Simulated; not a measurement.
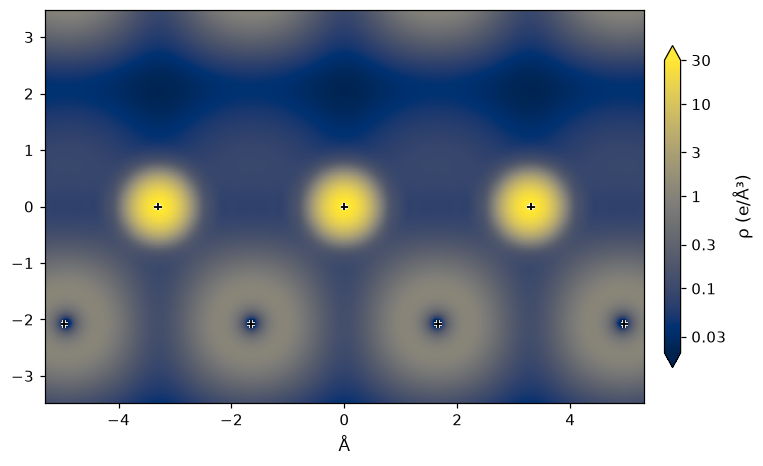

The valence electron density on a plane through atoms (crosses mark nuclei in the plane).

Computed with Kohn-Sham DFT of a periodic cell, HSE03, built-in PAW.

Candidates:
A. TePt, a = 3.41 Å, b = 3.41 Å, c = 3.41 Å, α = 90.00°, β = 90.00°, γ = 90.00°. Space group Pm-3m; a generated structure, not necessarily the stable one; built by placing these elements on a known structure type.
B. MgS, a = 3.61 Å, b = 3.61 Å, c = 3.31 Å, α = 90.00°, β = 90.00°, γ = 120.00°. Space group P-6m2; a generated structure, not necessarily the stable one.

> Which candidate gave the map?

Candidate B: MgS on the (110) plane of the conventional cell, which holds Mg and S. Mg–S (2.66 Å): ρ is about 0.26 e/Å³ halfway.

Of two timed runs behind this (inputs of 2 atoms), the shorter needed 28 s of wall time and the longer 33 s, on one NVIDIA H100 GPU, with 2 threads of AMD EPYC 7R13 (Zen 3). The hosts were shared, and the program was a development build.
